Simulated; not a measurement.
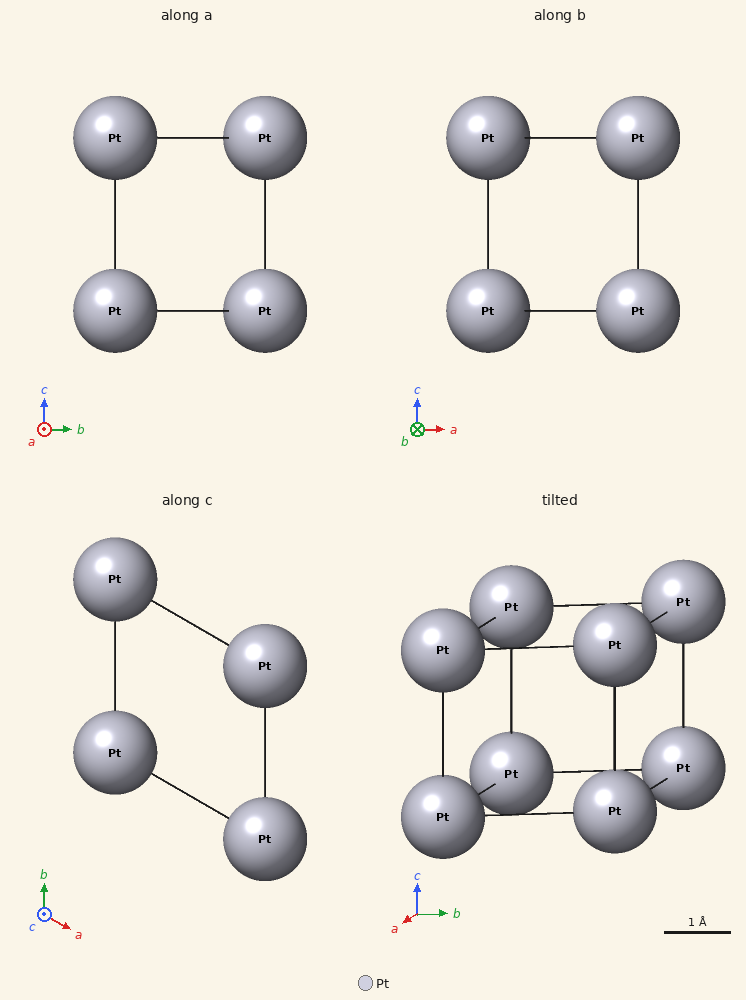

Drawn in the spheres-only manner and seen along the a axis, along the b axis, along the c axis and slightly off an axis. The lines enclose the conventional unit cell; boundary atoms appear with their images.

Lattice parameters: a = 2.654 Å, b = 2.654 Å, c = 2.651 Å, α = 90.00°, β = 90.00°, γ = 120.00°. Put a along x and b in the xy plane.

> Record the structure as a POSCAR file.

```
Pt
1.0
     2.654    0.000    0.000
    -1.327    2.299    0.000
     0.000    0.000    2.651
Pt
1
Direct
  0.0000 0.0000 0.0000
```

The initial geometry was a textbook structure type filled with this element (whether it is the usual form wasn't checked). The geometry was optimised with the program, DFT PBEsol, scalar-relativistic, plane waves, PAW.

The PBEsol cell relaxation behind this took 32 s of wall time on one thread (processor not recorded). The program was a development build.
